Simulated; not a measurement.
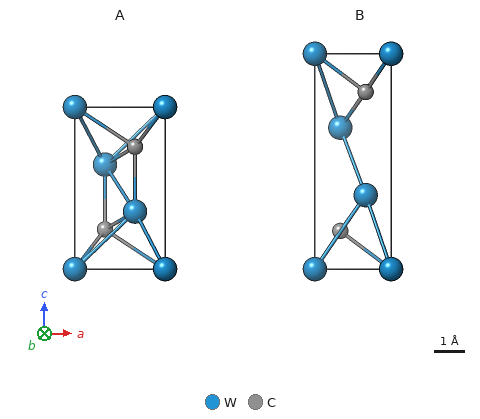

Two geometries of a crystal of W$_{3}$C$_{2}$ (built on the A-type sesquioxide_164 type) (coarse preliminary run), drawn at one scale. One is the start of a relaxation, the other its converged end. The picture is a ball-and-stick view of the cell of the calculation, seen along the b axis.

Method: DFT PBE, scalar-relativistic, plane waves, PAW. (plane-wave cutoff 420 eV; k-point mesh 6 × 6 × 4; occupations gaussian; smearing width 0.1 eV; no spin polarisation; cell and atoms relaxed; force threshold 0.04 eV/Å; at most 70 steps)

> Which one is relaxed?

Structure B is the relaxed one. Case: A-type sesquioxide type (P-3m1, No. 164). The largest moves relative to the cell, 0.50 Å, are those of C atoms. By element the largest moves are C 0.50 Å, W 0.09 Å. The drawn cell changes as follows: a = b 3.579 → 3.025 Å (−15.5 %), c 5.569 → 7.402 Å (+32.9 %); the volume changes by −5.1 %. Some distances before and after: C–W 2.227 → 3.546 Å, W–W 3.579 → 3.025 Å, C–W 2.476 → 2.185 Å, W–W 2.623 → 2.902 Å. Near contacts open: C–W (2.23 → 3.55 Å). Among the angles between lasting bonds that change: W–C–W 112.3° → 90.2°, W–C–W 75.9° → 91.1°, W–C–W 163.1° → 178.2°. The space group stays P-3m1 (No. 164). After 15 accepted moves (18 points after the start) the energy has fallen by 568 meV per atom. Largest force component: 2.3 eV/Å at the start, 0.0013 eV/Å at the end. Pressure: −2.08 GPa at the start and 0.03 GPa at the end. The line search rejected the trial step at point 12 of the run, counted from 0. At 2 points the geometry stayed and the basis and grid were re-selected for the new cell (energy shift of 40.0 meV per atom at most each time). The run took of the order of 100 core-seconds on a shared host.
